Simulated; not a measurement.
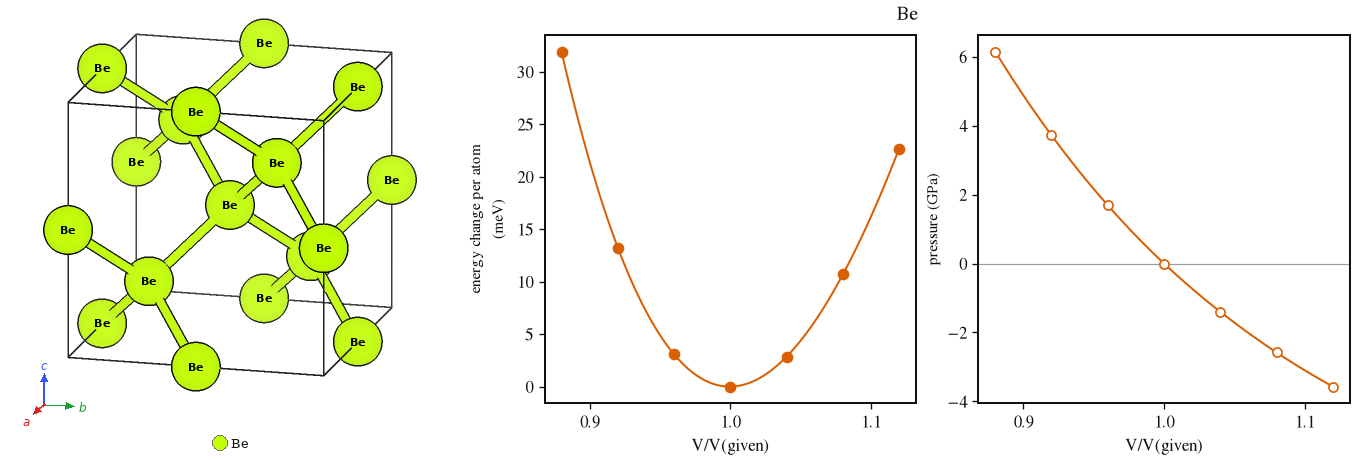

The picture above shows the energy change per atom and pressure against V/V(given) for Be, space group Fd-3m (No. 227). The conventional cell is drawn beside the plot.

Cell as given: a = 3.515 Å, b = 3.515 Å, c = 3.515 Å, α = 60.00°, β = 60.00°, γ = 60.00°; 2 atoms.

Computed with an electronic-structure code: plane-wave DFT, scalar-relativistic PAW made under PBE with cores redone for the functional, no dispersion; the given relaxed cell is scaled uniformly, energy at zero smearing counts from the unscaled cell, pressure at the given Fermi-Dirac smearing is positive in compression. Level: BLYP, no spin polarisation.

```json
{"setting": "wave cutoff", "value": "420 eV"}
{"setting": "smearing width", "value": "0.1 eV"}
{"setting": "k mesh", "value": "12×12×12"}
```

V(given) is 15.36 Å³/atom.

**Give the fitted equation-of-state parameters.**

A third-order Birch–Murnaghan fit gives V0 = 15.35 Å³/atom, B0 = 38.6 GPa and B′ = 3.4.

**What does the pressure do across the range?**

It falls from 6.15 GPa at V/V(given) 0.88 to −3.57 GPa at 1.12, and changes sign near 1.00.

The computed values:

```csv
V/V(given),energy change per atom (meV),pressure (GPa)
0.88,31.93,6.15
0.92,13.25,3.72
0.96,3.08,1.69
1.00,0.00,0.00
1.04,2.85,-1.40
1.08,10.68,-2.58
1.12,22.67,-3.57
```

Time and hardware: 7 timed runs behind this (BLYP equation of state; inputs of 2 atoms) took 0.59 to 0.85 s of wall time each (median 0.62 s), on 2 threads (processor not recorded). The program was a development build.
